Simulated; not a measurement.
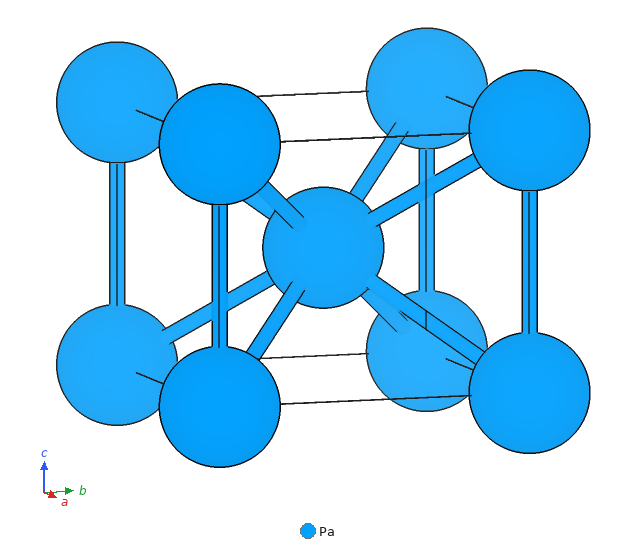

A ball-and-stick picture of a crystal structure, seen slightly off an axis. The conventional unit cell is outlined; an atom on or near a face, edge or corner is repeated at each equivalent position.

Treated as bonds: Pa–Pa up to 3.59 Å (cut-off distances).

Q: How many atoms does the cell contain?

A: 2 (protactinium), counting shared atoms by their share.

Q: Give the crystal system and centring.

A: Body-centred tetragonal.

Q: What is the Hermann-Mauguin symbol of the space group?

A: I4/mmm (No. 139), with Pa on 2a.

Q: What is the topology of the bonding, in broad terms?

A: The bonds build a three-dimensional framework.

Provenance: a structure type known for this element. Earlier steps of the study may have refined or changed the cell and positions. It went into a calculation with the program.

Time and hardware: the HSE06 single point behind this took 2.3 min (wall time) on 4 threads (processor not recorded). Launch command: `dft run input.yaml --threads 4 --pin off --max-ram 6144MiB --backend cpu --events-out ev --progress --plain --runs-dir out`. The program was a development build.
